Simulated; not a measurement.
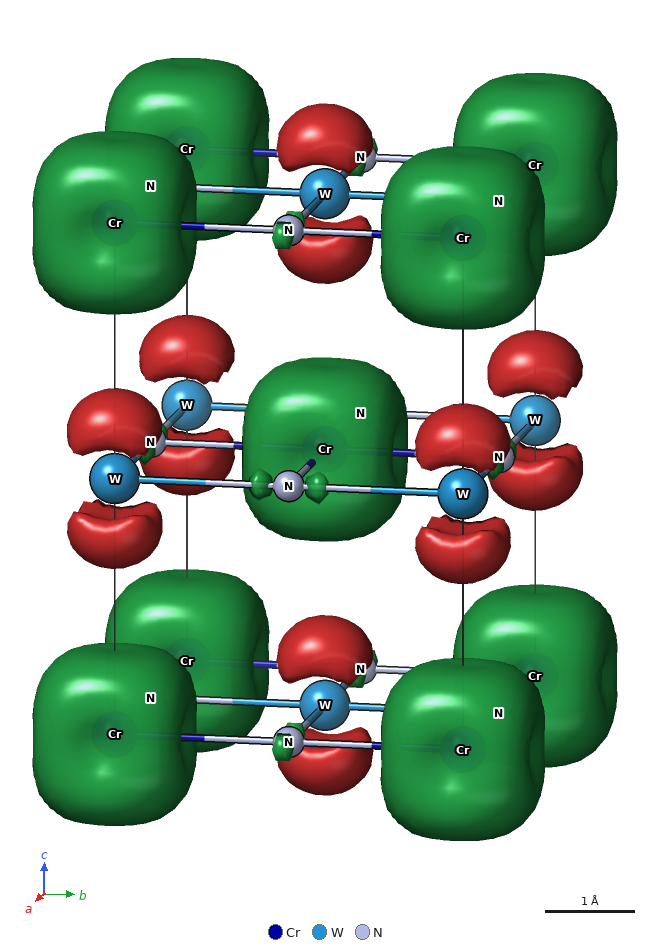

Figure. CrWN2. Isosurfaces of the spin density at +0.08 (green) and −0.08 e/Å³ (red), seen slightly off an axis. Sticks mark near contacts.

Space group I4/mmm; a structure generated by program, which may or may not match a known phase; spin-polarised.

The calculation used DFT PBE, scalar-relativistic, plane waves, PAW.

In a PAW calculation such maps are meaningful between the atoms, not at the nuclei.

```cif
data_structure
_symmetry_space_group_name_H-M 'P 1'
_symmetry_Int_Tables_number 1
_cell_length_a 3.9985
_cell_length_b 3.9985
_cell_length_c 5.8845
_cell_angle_alpha 90.000
_cell_angle_beta 90.000
_cell_angle_gamma 90.000
_cell_volume 94.08
loop_
_atom_site_label
_atom_site_type_symbol
_atom_site_fract_x
_atom_site_fract_y
_atom_site_fract_z
_atom_site_occupancy
Cr1 Cr 0.00000 0.00000 0.00000 1
Cr2 Cr 0.50000 0.50000 0.50000 1
W1 W 0.00000 0.00000 0.50000 1
W2 W 0.50000 0.50000 0.00000 1
N1 N 0.00000 0.50000 0.00000 1
N2 N 0.50000 0.00000 0.50000 1
N3 N 0.50000 0.00000 0.00000 1
N4 N 0.00000 0.50000 0.50000 1
```

**Where is the spin, and how is it ordered?**

The largest spin moments sit on Cr: +1.8 μB (×2) in one cell of 8 atoms, with smaller moments on other sites: W (up to −0.20 μB): parallel main moments, as the calculation's own cell holds one site of this kind. The cell of the calculation (4 atoms) carries 1.8 μB of net spin moment.

Run time: a run of the PBE cell relaxation behind this (4 atoms in its input) needed 3.3 min of wall time on one thread of Arm Neoverse V2, with a peak memory of 0.86 GiB. The command was `dft run input.yaml --threads 1 --pin off --max-ram 2560MiB --backend cpu --events-out ev --progress --plain --runs-dir out`. The host was shared, so the time is rough. The program was a development build.
